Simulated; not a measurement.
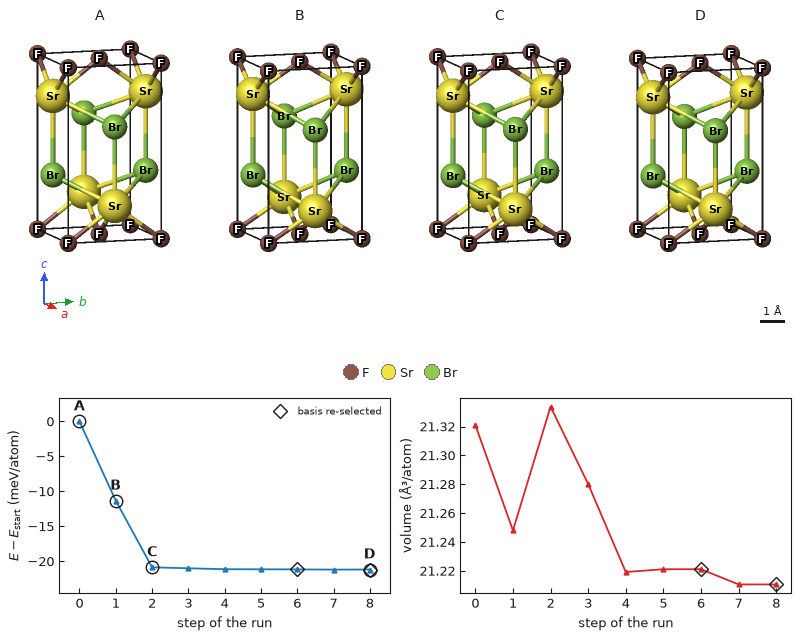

Frames of a relaxation of crystalline SrBrF (built on the PbFCl type type), marked on the history of the run. Style: ball-and-stick. Shown: the cell of the calculation, slightly off an axis.

Theory: DFT, PBEsol, plane waves, PAW.

The input:
```yaml
crystal:
  lattice:
    - [4.13, 0.0, 0.0]
    - [0.0, 4.13, 0.0]
    - [0.0, 0.0, 7.5]
  atoms:
    - { symbol: F, position: [0.5, 0.5, 0.0] }
    - { symbol: F, position: [0.0, 0.0, 0.0] }
    - { symbol: Sr, position: [0.5, 0.0, 0.8] }
    - { symbol: Sr, position: [0.0, 0.5, 0.2] }
    - { symbol: Br, position: [0.5, 0.0, 0.35] }
    - { symbol: Br, position: [0.0, 0.5, 0.65] }
kpoints:
  mp_grid: { grid: [6, 6, 4] }
hamiltonian:
  xc: pbesol
scf:
  occupations: { method: fermi_dirac, width: 0.03 }
relax:
  f_tol: 0.01
  cell: {}
  max_steps: 120
```

Run as
```bash
dft run input.yaml --threads 2 --pin off --max-ram 2211MiB --backend cpu --events-out ev --progress --plain --runs-dir out
```

What happens along the run?

Answer. The energy falls by 21.2 meV per atom in 6 accepted moves (8 points after the start). Largest force component: 0.94 eV/Å at the start, 0.00025 eV/Å at the end. Pressure: −0.76 GPa at the start and 0.00 GPa at the end. The SCF was repeated twice at an unchanged geometry on a basis and grid sized afresh for the cell, which shifted the energy by less than 0.05 meV per atom at most. The largest moves relative to the cell, 0.10 Å, are those of Sr3 and Sr4. Sr4 goes along −c. Largest moves by element: Sr 0.10 Å, Br 0.03 Å. F stays in place. The volume changes by −0.5 %, with a = b 4.130 → 4.175 Å (+1.1 %), c 7.500 → 7.302 Å (−2.6 %). Among the contacts that change: Sr3–Br5 4.125 → 3.938 Å, Sr3–Br6 3.130 → 3.197 Å, F1–Sr3 2.552 → 2.489 Å, Sr3–Br5 (another image) 3.375 → 3.364 Å. Bond angles that change, for instance: Sr3–F1–Sr3 108.0° → 114.0°, Sr3–Br6–Sr3 137.9° → 134.9°, Sr3–F1–Sr4 110.2° → 107.3°. The space group stays P4/nmm (No. 129). Energy changes below include the shifts from bases selected anew. From step 0 to 1: Sr atoms move most (0.19 Å), volume −0.3 %, energy −11.3 meV per atom. From step 1 to 2: Sr atoms move most (0.07 Å), volume +0.4 %, energy −9.5 meV per atom. From step 2 to 8: volume −0.6 %, energy −0.3 meV per atom.

The PBEsol relaxation behind this (6 atoms in its input) took 61 s on 2 threads of AMD EPYC (Zen 3), with a peak memory of 0.46 GiB. The host was shared, and the program was a development build.
